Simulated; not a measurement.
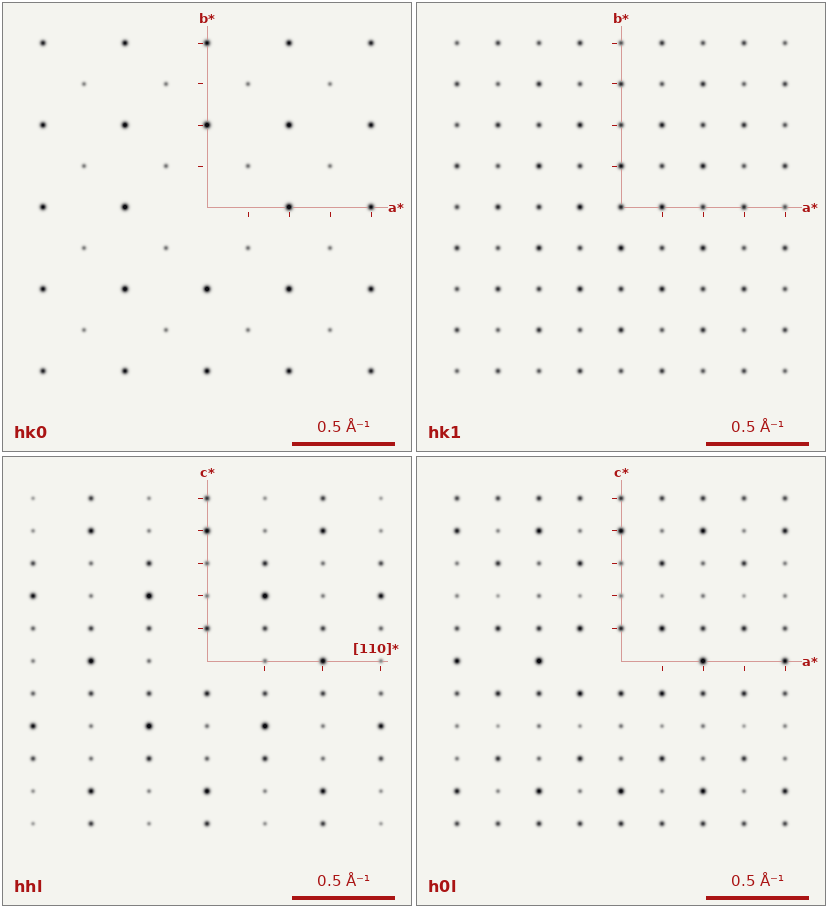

Four undistorted layers of reciprocal space, calculated for a single crystal (X-rays, kinematic |F|², B = 0.5 Å²). Tick marks count the reciprocal lattice steps of the conventional cell along each axis.

The compound is LuSb. Structure: the input geometry of an electronic-structure calculation (not necessarily at equilibrium); the starting structure was generated, so it need not be a known form of this composition.

Question: Read the reciprocal cell and give the direct cell.

Answer: a* = 0.202, b* = 0.202, c* = 0.161 Å⁻¹; the cell is tetragonal with a = 4.94 Å, c = 6.23 Å.

Question: Which reflection conditions do the layers show?

Answer: Reflections are present only under these conditions. hkl: no condition; hk0: h + k = 2n; h0l: no condition; hhl: no condition; h00: h = 2n; 00l: no condition. The lattice is primitive (P).

Question: Which space groups fit?

Answer: The intensities have Laue symmetry 4/mmm (the hk0 layer shows 4mm, hk1 shows 4mm). With these conditions only P4/nmm (No. 129) fits.

Run time: the PBEsol cell relaxation behind this (4 atoms in its input) was stopped at its time limit after 5.2 min of wall time on 4 threads (processor not recorded). The program was a development build.
